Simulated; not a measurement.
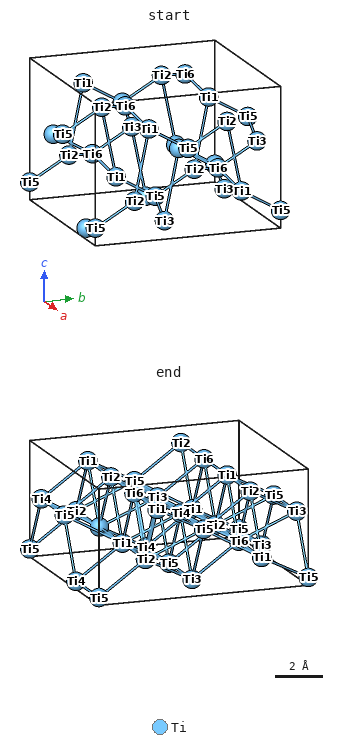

The structure of a crystal of Ti (built on the random type) (coarse preliminary run) before (top) and after (bottom) a relaxation, at one scale.

The picture is a ball-and-stick view of the conventional cell (4 times the calculation's cell), seen slightly off an axis. Lengths and directions refer to the drawn axes.

Case: random cell with space group Fdd2 (No. 43).

Computed with DFT PBE, scalar-relativistic, plane waves, PAW.

The input:
```yaml
crystal:
  lattice:
    - [0.0, 4.2035679256, 3.1246759946]
    - [4.0326099748, 0.0, 3.1246759946]
    - [4.0326099748, 4.2035679256, 0.0]
  atoms:
    - { symbol: Ti, position: [0.9227, 0.5, 0.5] }
    - { symbol: Ti, position: [0.5, 0.9227, 0.0773] }
    - { symbol: Ti, position: [0.75, 0.1727, 0.3273] }
    - { symbol: Ti, position: [0.1727, 0.75, 0.75] }
    - { symbol: Ti, position: [0.875, 0.875, 0.125] }
    - { symbol: Ti, position: [0.125, 0.125, 0.375] }
basis:
  ecutwfc: 420
kpoints:
  mp_grid: { grid: [4, 4, 4] }
hamiltonian:
  xc: pbe
scf:
  occupations: { method: gaussian, width: 0.1 }
  lower_state_search: "off"
output:
  forces: true
  stress: true
  eigenvalues: true
relax:
  adjacent_minimum: "off"
  f_tol: 0.04
  max_steps: 70
  cell: { stress_tol: 0.4 }
```

Question: Summarise the run.

Answer: The energy falls by 1603 meV per atom in 9 accepted moves (12 points after the start). The largest force component goes from 3.6 to 0.00069 eV/Å. The pressure goes from 14.46 to 0.05 GPa. The line search rejected the trial step at point 7 of the run, counted from 0. The SCF was repeated twice at an unchanged geometry on a basis and grid sized afresh for the cell, which shifted the energy by 2.2 meV per atom at most. The largest moves relative to the cell, 0.81 Å, are those of Ti1, Ti2, Ti3 and Ti4. Ti2 goes along [−2 1 1]. The volume changes by −2.2 %, with a 8.065 → 8.503 Å (+5.4 %), b 8.407 → 9.502 Å (+13.0 %), c 6.249 → 5.127 Å (−18.0 %). Near-neighbour distances that change, for instance: Ti1–Ti6 4.195 → 2.929 Å, Ti1–Ti2 4.085 → 2.834 Å, Ti1–Ti5 2.050 → 2.790 Å, Ti1–Ti6 (another image) 2.112 → 2.834 Å. New near contacts form: Ti1–Ti2 (4.08 → 2.83 Å), Ti1–Ti6 (4.20 → 2.93 Å), Ti2–Ti6 (4.20 → 2.93 Å), Ti3–Ti4 (4.08 → 2.83 Å). Among the angles between lasting bonds that change: Ti4–Ti3–Ti5 102.6° → 61.1°, Ti4–Ti3–Ti4 156.5° → 122.1°, Ti5–Ti3–Ti6 105.1° → 75.3°. The space group (tolerance 0.01 Å) goes from Fdd2 (No. 43) to Fddd (No. 70). The run took of the order of 120 core-seconds on a shared host.
